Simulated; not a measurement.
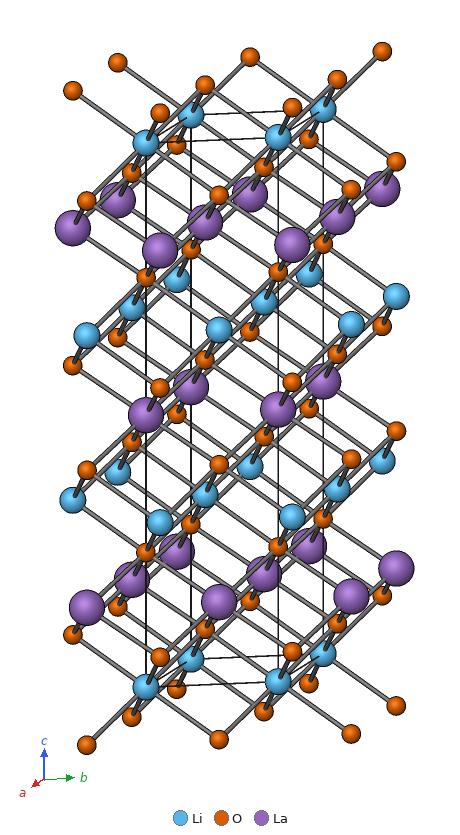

A ball-and-stick rendering, viewed slightly off an axis. Thin lines show the drawn cell (a repeat of the simulation cell), with boundary atoms drawn in all their periodic places. Bonds that leave the box are completed with the atoms at their other ends.

LiLaO$_{2}$, a = 3.631 Å, b = 3.647 Å, c = 15.116 Å, α = 90.00°, β = 90.00°, γ = 120.43°. Strictly the space group is P-1 (No. 2, within 0.01 Å). It is a distorted form of a rhombohedral (trigonal R) structure, space group R-3m (No. 166) within 0.25 Å: α-NaFeO₂ type. The initial geometry was a structure type filled with these elements by a generator (whether the compound takes this form wasn't checked). The cell was then strained or its atoms displaced on purpose. The program was used for an electronic-structure calculation on it.

This one geometry was computed with an electronic-structure code (DFT, plane waves, PAW) at three levels of theory: HSE06, PBE and r2SCAN. It was relaxed with r2SCAN and then strained.

**Which level gives the highest pressure at this volume, and what does that say about its equilibrium volume?**

Highest: PBE (1.1 GPa), which points to the largest equilibrium volume. Lowest, with the smallest volume: HSE06 (-1.1 GPa). Levels within 0.5 GPa of each other can't be told apart.

**How does the band gap change with the level of theory?**

PBE: a gap of 4.02 eV, indirect; r2SCAN: a gap of 4.46 eV, indirect; HSE06: a gap of 5.36 eV, indirect.

**Collect the results in a table.**

| level | cutoff (eV) | k-mesh of the run's cell | gap (eV) | pressure (GPa) |
| --- | --- | --- | --- | --- |
| HSE06 | 420 | 6×6×6 | 5.36 | -1.1 |
| PBE | 420 | 8×8×8 | 4.02 | 1.1 |
| r2SCAN | 500 | 8×8×8 | 4.46 | 0.0 |

Gaps are taken on the k-mesh or band path of each run.

Wall-clock times with 4 atoms in the input: PBE single point, 4.2 s; r2SCAN single point, 11 s; HSE06 single point, 2.6 min. They ran on 4 threads of Arm Neoverse V1. Launch command: `dft run input.yaml --threads 4 --pin off --max-ram 4608MiB --backend cpu --events-out ev --progress --plain --runs-dir out`. The times give a sense of scale, and aren't a controlled comparison. The hosts were shared with other jobs. The program was a development build.
